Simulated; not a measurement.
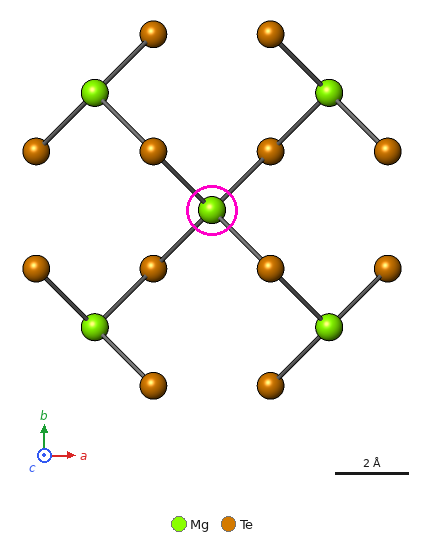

Perfect MgTe. The picture is a ball-and-stick view of the atoms within 6.0 Å of one point, in a slice 5.0 Å thick across the line of sight, seen along the c axis.

Theory: DFT, PBEsol, PAW, plane waves. Set-up: plane-wave cutoff 420 eV; k-point mesh 1 × 1 × 1; mesh shifted by (0.25, 0.25, 0.25); collinear spin. Fermi-Dirac smearing of 0.01 eV. A uniform background neutralises the charged cell. The axes drawn are those of the host's conventional cell.

A magnesium atom is replaced by sodium at the ringed place, in charge state +1. The supercell has 64 sites, and the atoms are relaxed at the host's cell.

### Predict the relaxed surroundings of the defect.

In the host the Mg atom has 4 Te at 2.79 Å; the Na atom ends with 4 Te at 2.97 to 3.05 Å. Of the host's atoms, a tellurium atom moves furthest from its site, by 0.35 Å. The Na atom itself moves about 0.27 Å from where it was put, the exact value depending on how a shift of the host is counted. The cell's net moment is 1.99 μB.

The relaxed defect, seen from the same direction:

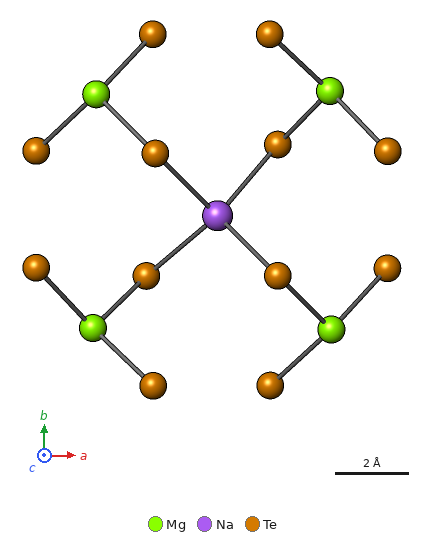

Limits of the set-up: the cell is charged, on a uniform background, and energies carry no finite-size correction.

Run time: the PBEsol relaxation behind this (64 atoms in its input) needed 24 s (wall time) on one NVIDIA GB300 GPU, with 8 threads of Arm Neoverse V2. Launch command: `dft run in.yaml --threads 8 --pin off --max-ram 118750MiB --runs-dir r --events-out ev --progress --plain --backend cuda --devices 0,`. The machine was shared, so the time is rough. The program was a development build.
